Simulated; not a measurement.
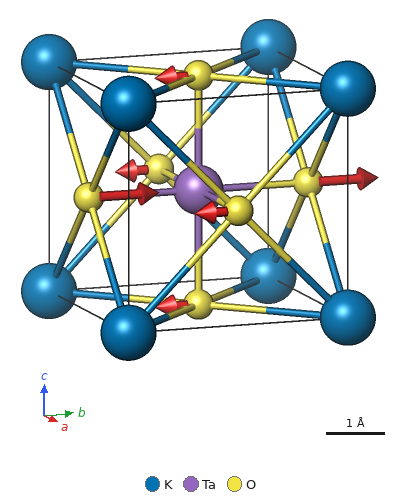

Normal modes of solid KTaO3 (a generated structure), space group Pm-3m (No. 221), at the zone centre. The optical levels lie at 81i (×3), 178 (×3), 264 (×3), 503 (×3) cm⁻¹. One mode is drawn. The red arrows are the displacements of the atoms (eigenvector over the root of the mass), of arbitrary overall length and sign. A ball-and-stick model of the cell of the calculation, seen slightly off an axis.

Theory: DFT PBE, scalar-relativistic, plane waves, PAW. Settings: plane-wave cutoff 420 eV; k-point mesh 8 × 8 × 8; occupations fixed; no spin polarisation.

Frequencies are those without the non-analytic (LO–TO) term.

**Which of these frequencies is the drawn mode's?**

The level at 503 cm⁻¹. This is the T₁u mode (triply degenerate; one member of the set is drawn), the highest optical level (1 lower level is imaginary, so the structure is unstable), infrared-active by symmetry. The K and Ta atoms hardly move; it stretches short O–Ta bonds (2.01 Å). Its infrared intensity is 58 (D/Å)²/amu for the set.

Timing: the PBE phonon run behind this took 17 min (wall time) on one thread of Intel Xeon at 2.5 GHz (Skylake/Cascade Lake), with a peak memory of 1.3 GiB. Command: `dft run input.yaml --threads 1 --pin off --max-ram 2560MiB --backend cpu --events-out ev --progress --plain --runs-dir out`. The host was shared with other jobs. The program was a development build.
